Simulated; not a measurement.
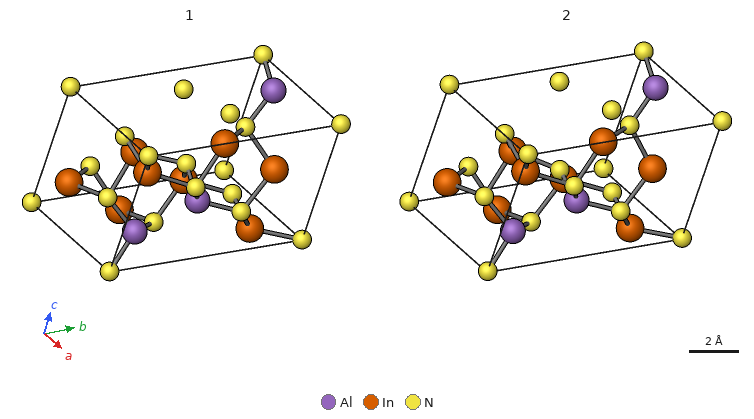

Two geometries of a crystal of Al3In8N12 (a generated structure, set up in P1) (coarse preliminary run), drawn at one scale. One is the start of a relaxation, the other its converged end. The picture is a ball-and-stick view of the cell of the calculation (origin shifted), seen from a free direction.

The calculation used DFT PBE, scalar-relativistic, plane waves, PAW. Settings: plane-wave cutoff 420 eV; k-point mesh 3 × 2 × 2; occupations gaussian; smearing width 0.1 eV; mesh shifted by (0, 0.5, 0.5); no spin polarisation; cell and atoms relaxed; force threshold 0.04 eV/Å; at most 50 steps.

Question: Which geometry has the lower energy?

Answer: Structure 2 is the relaxed one. Case: 1 of 4 Al atoms taken out at random. Over 4 accepted moves (5 points after the start) the energy falls by 0.795 eV per cell of the calculation. The largest force component goes from 1.5 to 0.0046 eV/Å. The pressure goes from −0.05 to 0.09 GPa. The SCF was repeated once at an unchanged geometry on a basis and grid sized afresh for the cell, which shifted the energy by 22.3 meV per cell of the calculation at most. The atom that moves furthest relative to the cell is an N atom (0.37 Å along [1 −1 −1]). By element the largest moves are N 0.37 Å, Al 0.10 Å, In 0.08 Å. Cell: a 5.923 → 5.963 Å (+0.7 %), b = c 8.093 → 8.171 Å (+1.0 %), α 79.0° → 78.3°. Volume +2.5 %. Among the contacts that change: In–N 2.128 → 2.228 Å, In–N 2.207 → 2.114 Å, Al–N 1.937 → 1.860 Å, In–N 2.209 → 2.134 Å. Bond angles that change, for instance: N–Al–N 110.5° → 99.5°, Al–N–In 108.0° → 118.5°, N–In–N 108.3° → 98.5°. The space group (tolerance 0.01 Å) goes from P1 (No. 1) to Cm (No. 8).

Limits of the set-up: the k-point mesh may be coarse for a cell with partly filled bands.

Run time: the PBE cell relaxation behind this (23 atoms in its input) took 67 s on 4 threads of Arm Neoverse V1, with a peak memory of 1 GiB. The command was `dft run input.yaml --threads 4 --pin off --max-ram 9216MiB --backend cpu --events-out ev --progress --plain --runs-dir out`. The host was shared, and the program was a development build.
